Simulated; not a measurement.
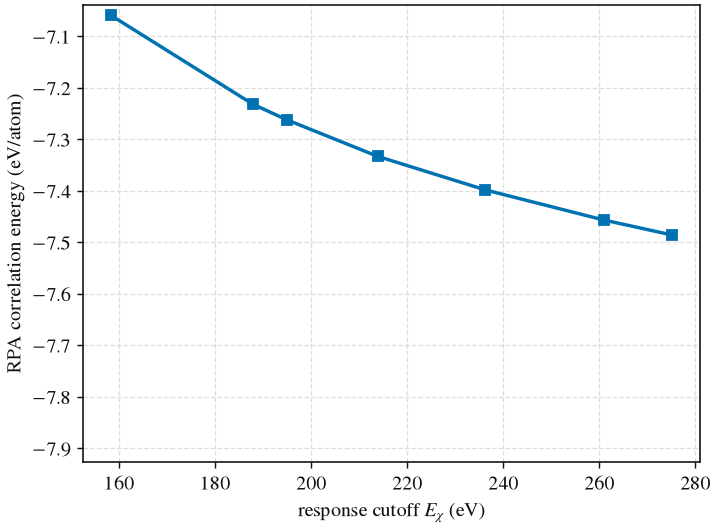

RPA correlation energy at response cutoffs from 158 to 275 eV.
- system: C (P-1, 2 atoms in the cell)
- method: unnamed code, RPA correlation and exact exchange on PBE orbitals, JTH PAW set; cutoff 700 eV, 73 empty bands, 2×2×2 k-mesh

Extrapolate to the basis limit.

About −7.81 eV per atom by a fit through all points (−7.84 from the last two alone), at the number of bands used. The largest cutoff gives −7.49, so about 330 meV per atom (4.2 %) is still missing. The error falls as the cutoff to the power −3/2.
